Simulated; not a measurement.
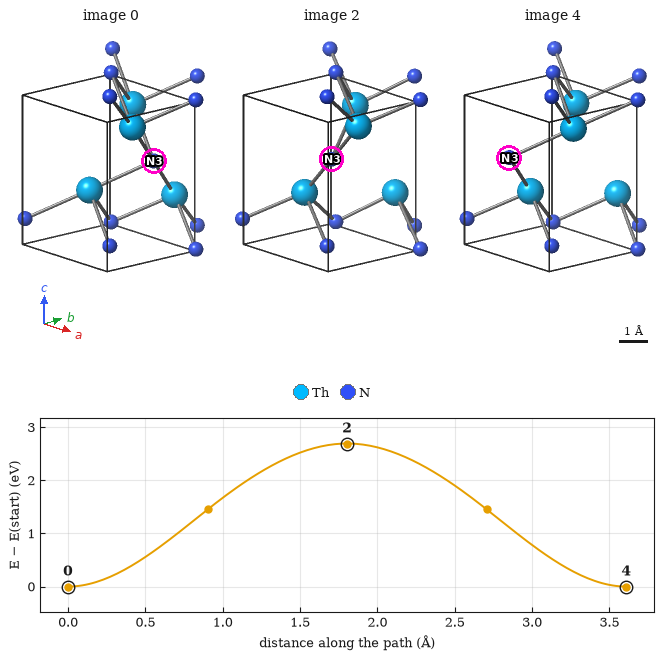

A nudged-elastic-band calculation for a defect cell of composition Th$_{4}$N$_{3}$ (7 atoms in the cell). Images are numbered from 0 (start) to 4 (end). A ball-and-stick model of the reduced simulation cell (origin moved), seen from a free direction. The moving atom is ringed, with any periodic copies. Lengths and directions refer to the drawn axes. Bonds to atoms that aren't drawn are left out.

These are results of DFT PBE, scalar-relativistic, plane waves, PAW, not measurements. Run with plane-wave cutoff 420 eV; k-point mesh 5 × 5 × 5; Gaussian smearing 0.05 eV; 3 movable images; climbing image.

### Describe the mechanism and the energy profile.

It is a vacancy jump: a nearby atom moves into the empty site and leaves its own site empty. An N atom travels furthest, 3.66 Å from end to end, along [−1 −1 0], on a straight line. At the highest image its nearest neighbour (Th) is 2.15 Å away, against 2.59 Å at the start, and the surrounding atoms stand up to 0.33 Å off the mean of their end positions. The two ends have the same energy, and the highest point, image 2, lies 2.69 eV above the start. The band is converged.

Limits of the set-up: the cell has an odd number of electrons but was run without spin polarisation; the periodic images lie only 3.7 Å apart, so the values are limited by the cell's size.

The run took of the order of 20 core-minutes on a shared host.
